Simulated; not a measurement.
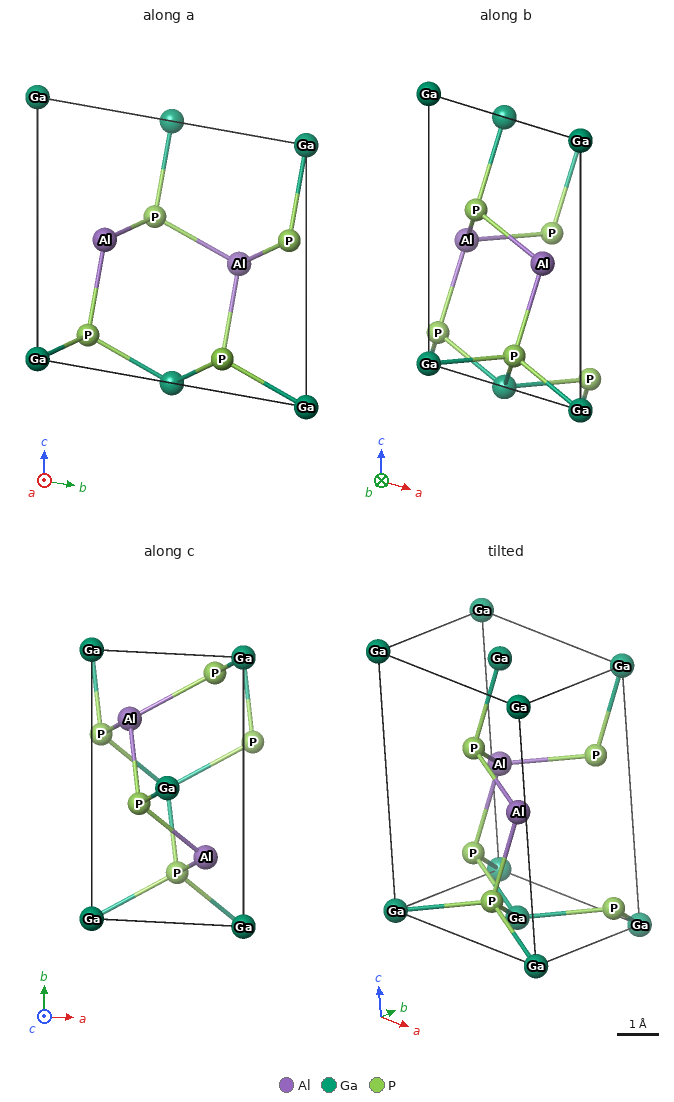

An orthographic ball-and-stick view of the structure, along the a axis, along the b axis, along the c axis and slightly off an axis. The lines enclose the unit cell; boundary atoms appear with their images.

Lattice parameters: a = 3.9114 Å, b = 6.7247 Å, c = 6.7436 Å, α = 99.709°, β = 106.862°, γ = 90.003°.

**Express the structure as a CIF in P1 with every atom of the cell, with free fractional coordinates to two decimals.**

```cif
data_structure
_symmetry_space_group_name_H-M 'P 1'
_symmetry_Int_Tables_number 1
_cell_length_a 3.9114
_cell_length_b 6.7247
_cell_length_c 6.7436
_cell_angle_alpha 99.709
_cell_angle_beta 106.862
_cell_angle_gamma 90.003
_cell_volume 167.09
loop_
_atom_site_label
_atom_site_type_symbol
_atom_site_fract_x
_atom_site_fract_y
_atom_site_fract_z
_atom_site_occupancy
Al1 Al 0.25 0.75 0.50 1
Al2 Al 0.75 0.25 0.50 1
Ga1 Ga 0.00 0.00 0.00 1
Ga2 Ga 0.50 0.50 0.00 1
P1 P 0.06 0.69 0.13 1
P2 P 0.56 0.19 0.13 1
P3 P 0.81 0.94 0.62 1
P4 P 0.31 0.44 0.62 1
```

Its origin is a structure type filled with these elements by a generator (whether the compound takes this form wasn't checked). Relaxation method: DFT PBE, scalar-relativistic, plane waves, PAW.

The PBE cell relaxation behind this (8 atoms in its input) took 30 s on one thread of Intel Xeon 6975P-C (Granite Rapids), with a peak memory of 0.47 GiB. Launch command: `dft run input.yaml --threads 1 --pin off --max-ram 3072MiB --backend cpu --events-out ev --progress --plain --runs-dir out`. The host was shared with other jobs. The program was a development build.
